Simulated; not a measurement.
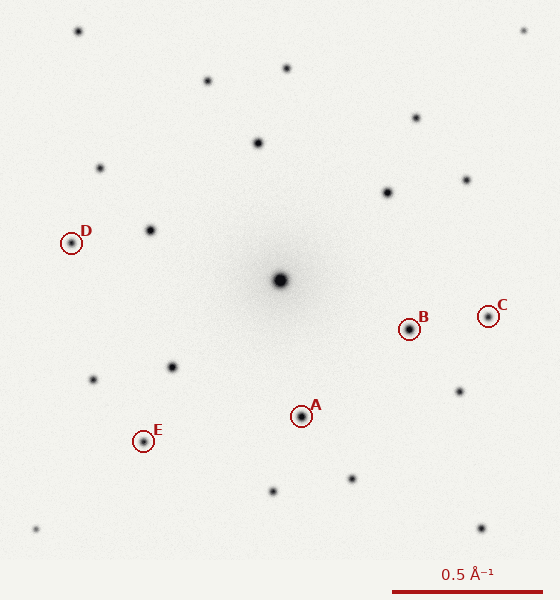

Kinematic zone-axis pattern, calculated for 120 keV electrons with B = 1 Å². The zone axis points towards the electron source and the pattern is seen from the source side.

Crystal: Ge, space group Pm-3n (No. 223), a = 5.289 Å. Structure: the end point of a relaxation with the program, DFT, LDA (PW92), plane waves (420 eV) with PAW, scalar-relativistic; the starting structure was generated, so it need not be a known form of this composition.

Spot A is indexed -1 -1 2 and spot B 1 -2 1.

Question: Give hkl for C, D, E.

Answer: C = −(1/3)A + (5/3)B = 2 -3 1 (d = 1.414 Å). D = (1/3)A − (5/3)B = -2 3 -1 (d = 1.414 Å). E = (5/3)A − (4/3)B = -3 1 2 (d = 1.414 Å).

Question: Find the zone axis.

Answer: The cross product of A and B is parallel to [111]; every spot obeys hu + kv + lw = 0.

Question: What are the spacings of A and B and the angle between them?

Answer: d(A) = 2.159 Å, d(B) = 2.159 Å, and the angle is 60.0°.

Cost: the run behind this (8 atoms in its input) took 22 s of wall time on 2 threads (processor not recorded). The program was a development build.
